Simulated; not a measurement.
## Ga$_{2}$O$_{3}$: a failed or faulty run and its cure

System: Ga$_{2}$O$_{3}$ (P-3m1, 5 atoms in the cell).
Method of the first run: DFT, pbe96, plane waves, PAW.

The structure was built on a prototype by a generator; it need not be a known phase. Text and figures count atoms from 1; the logs count them from 0 in places.

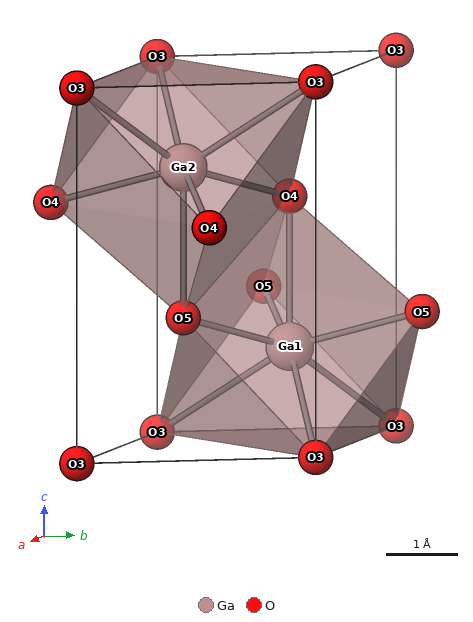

Figure 1. The starting structure (polyhedral view of the cell of the calculation, seen slightly off an axis; polyhedra are completed across the faces of the cell; atoms are numbered from 1 in the order of the input).

### Input file, the first run
```yaml
crystal:
  lattice:
    - [3.4529274811, 0.0, 0.0]
    - [-1.7264637405, 2.9903229161, 0.0]
    - [0.0, 0.0, 5.3865668705]
  atoms:
    - { symbol: Ga, position: [0.3333333333, 0.6666666667, 0.245] }
    - { symbol: Ga, position: [0.6666666667, 0.3333333333, 0.755] }
    - { symbol: O, position: [0.0, 0.0, 0.0] }
    - { symbol: O, position: [0.3333333333, 0.6666666667, 0.645] }
    - { symbol: O, position: [0.6666666667, 0.3333333333, 0.355] }
kpoints:
  mp_grid: { grid: [11, 11, 7] }
scf:
  occupations: { method: fermi_dirac, width: 0.08 }
  max_iter: 75
hamiltonian:
  xc: pbe96
  pseudopotentials: { kind: paw }
output:
  forces: true
  stress: true
relax:
  f_tol: 0.005
  max_steps: 80
  cell: {}
```

Launched with:
```bash
dft run input.yaml --threads 2 --pin off --max-ram 5120MiB --backend cpu --events-out ev --progress --plain --runs-dir out
```

Hardware: 2 threads of Intel Xeon (Granite Rapids), 64 GiB of memory available, shared host.

### Output (the first run)
```
Error: YAML parse error: error: line 18 column 7: hamiltonian.xc: unknown variant `pbe96`, expected one of `lda`, `lda-pw`, `pw92`, `pbe`, `pbesol`, `rpbe`, `revpbe`, `blyp`, `pbe0`, `revpbe0`, `b3lyp`, `b3lyp5`, `hse06`, `wpbeh`, `hiss`, `lc_wpbe`, `cam_b3lyp`, `hf`, `r2scan`, `r2scanh`, `r2scan0`, `r2scan50`
  --> <input>:18:7
   |
16 |   max_iter: 75
17 | hamiltonian:
18 |   xc: pbe96
   |       ^ hamiltonian.xc: unknown variant `pbe96`, expected one of `lda`, `lda-pw`, `pw92`, `pbe`, `pbesol`, `rpbe`, `revpbe`, `blyp`, `pbe0`, `revpbe0`, `b3lyp`, `b3lyp5`, `hse06`, `wpbeh`, `hiss`, `lc_wpbe`, `cam_b3lyp`, `hf`, `r2scan`, `r2scanh`, `r2scan0`, `r2scan50`
19 |   pseudopotentials: { kind: paw }
20 | output:
   |
```

> What went wrong, and how is the input to be mended?

This input holds a deliberate fault: an unknown functional (`hamiltonian.xc`). The program refused the input: “YAML parse error: error: line 18 column 7: hamiltonian.xc: unknown variant `pbe96`, expected one of `lda`, `lda-pw`, `pw92`, `pbe`, `pbesol`, `rpbe`, `revpbe`, `blyp`, `pbe0`, `revpbe0`, `b3lyp`, `b3lyp5`, `hse06`, `wpbeh`, `hiss`, `lc_wpbe`, `cam_b3lyp`, `hf`, `r2scan`, `r2scanh`, `r2scan0`, `r2scan50` --> …”

A run of the same system that converges differs from this input as follows (lines with − go, lines with + come):
```diff
-  max_iter: 75
-  xc: pbe96
+  xc: pbe
```

### Output, shortened to warnings, some set-up lines, iterations and results (the second run)
```
Basis set: ecut = 420 eV, 1087 PW (Γ), exchange–correlation on 48×48×80 points (8 copies of the dense FFT grid, shifted against one another)
Symmetry: 12 space group operations
k-points: 94 of 847
Initial density: superposition of atomic densities (neutral atoms: chi_scale 0, normalization atom), corrected by the library's trained network
[...]
SCF iter   1: F=—  HF=-9267.548473 eV  |F-HF|=—  |Δ(HF+E_count)|=         —  Δρ=4.54e-3  dr2=1.83e-2  ethr=1.77e-3  ⟨swp⟩=5.0  Hψ=9271  notcnv=0
SCF iter   2: F=—  HF=-9267.546536 eV  |F-HF|=—  |Δ(HF+E_count)|=   1.94e-3  Δρ=3.33e-3  dr2=4.06e-3  ethr=4.15e-5  ⟨swp⟩=2.3  Hψ=4214  notcnv=0  defer=1
SCF iter   3: F=—  HF=-9267.545984 eV  |F-HF|=—  |Δ(HF+E_count)|=   5.53e-4  Δρ=1.20e-3  dr2=1.25e-3  ethr=9.23e-6  ⟨swp⟩=2.1  Hψ=3296  notcnv=0  defer=1
SCF iter   4: F=—  HF=-9267.545892 eV  |F-HF|=—  |Δ(HF+E_count)|=   9.18e-5  Δρ=5.52e-4  dr2=2.19e-4  ethr=2.85e-6  ⟨swp⟩=2.5  Hψ=4150  notcnv=0  defer=1
SCF iter   5: F=—  HF=-9267.545864 eV  |F-HF|=—  |Δ(HF+E_count)|=   2.80e-5  Δρ=1.49e-4  dr2=1.30e-5  ethr=4.97e-7  ⟨swp⟩=3.0  Hψ=4844  notcnv=0  defer=1
[... 301 lines ...]
SCF iter   4: F=—  HF=-9269.305246 eV  |F-HF|=—  |Δ(HF+E_count)|=   3.23e-6  Δρ=1.11e-6  dr2=4.61e-10  ethr=5.37e-11  ⟨swp⟩=2.0  Hψ=4484  notcnv=0
SCF iter   5: F=—  HF=-9269.305246 eV  |F-HF|=—  |Δ(HF+E_count)|=   3.16e-9  Δρ=3.91e-7  dr2=9.63e-11  ethr=1.00e-12  ⟨swp⟩=5.4  Hψ=10822  notcnv=0
SCF iter   6: F=-9269.305246 eV  HF=-9269.305246 eV  |F-HF|=6.91e-11  |Δ(HF+E_count)|=  4.24e-10  Δρ=1.42e-7  dr2=1.14e-11  ethr=1.00e-12  ⟨swp⟩=5.0  Hψ=9829  notcnv=0
SCF 34 converged in 6 iterations: F = -9269.305246 eV  dr2 = 1.14e-11
relax step  34: F+E_penalty+E_count = -9269.30524575 eV  Δ(F+E_penalty+E_count) = -1.047e-3 eV  max|allowed force component| = 6.694e-4 eV/Å  Δτ_max = 0.0000 Å  P = +0.006 …
basis re-selected at this cell: Δ(F+E_penalty+E_count) = -1.047e-3 eV, ΔP = +0.004 GPa vs the last step (what re-selecting the basis moved, of the pressure what is left beyond the Pulay correction that the steps carried, after the strain that the cell walked since its last selection, with what the …
SCF converged after 6 iterations
Free energy (F): -9269.305246 eV
Harris-Foulkes:  -9269.305246 eV  (|F-HF|=6.91e-11)
Internal energy: -9269.305246 eV  (E = F + TS)
E sigma→0 (E₀):  -9269.305246 eV
Entropy (-TS):   -0.000000 eV (-0.000 meV/atom)
Fermi energy:    7.458450 eV
--- Per-component energies (eV) ---
  E_band       = -134.711457
  E_kinetic    = 756.519060
  E_local      = -5879.231381  (includes V_loc(G=0)·N_el)
  E_nonlocal   = 1009.546257
  E_hartree    = 2666.697925
  E_xc         = -355.587210
  E_vxc        = -394.171832  (∫ρ·V_xc dr)
  E_paw        = -4470.211650  (= ΣΔE_a)
  E_vpaw       = -960.776698  (= ΣTr[D̂ρ^β])
  E_aug_tail   = 0.007128  (compensation charges beyond the density's cutoff)
  E_ewald      = -2997.045375
  E_smearing   = -0.000000  (= −TS)
  E_closure    = -0.000000  (closes the sum)
  Σ components = -9269.305246   (vs F -9269.305246, Δ=0.00e0)
--- Forces (eV/Å), atoms counted from 1 ---
  atom   1  Ga     0.00000000    -0.00000000     0.00066941
  atom   2  Ga    -0.00000000     0.00000000    -0.00066941
  atom   3  O      0.00000000    -0.00000000     0.00000000
  atom   4  O      0.00000000     0.00000000     0.00019674
  atom   5  O     -0.00000000     0.00000000    -0.00019674
  max |Σ_I F_I| component: 9.25e-18 eV/Å
--- Stress (GPa, compression-positive) ---
       -0.011272      -0.000000       0.000000
       -0.000000      -0.011272       0.000000
        0.000000       0.000000       0.040257
  P = ⅓ Tr σ = 0.0059 GPa (0.059 kbar)
--- Relaxed structure (27 steps of the walk, 25 accepted, 7 SCFs on fresh bases) ---
  F+E_penalty+E_count = -9269.30524575 eV   max|allowed force component| = 6.694e-4 eV/Å   (the final SCF, on the basis selected at the relaxed cell)
  cell:  # Å, volume = 59.5752 Å³
    - [3.0246467642056016, -2.5287001038506558e-11, 8.594669935547256e-33]
    - [-1.5123233820809017, 2.6194209352890954, -9.728861117294743e-33]
    - [1.3407685099237968e-32, -9.783986423768244e-33, 7.519440633945579]
  atoms:
[...]
```

### The two runs side by side

| quantity | the first run | the second run |
| --- | --- | --- |
| outcome | refused | converged |
| free energy per atom (eV) | – | −1853.8610 |
| pressure (GPa) | – | 0.01 |
| volume per atom (Å³) | – | 11.92 |
| largest force (eV/Å) | – | 0.001 |
| SCF iterations | – | 243 |
| irreducible k-points | – | 94 |
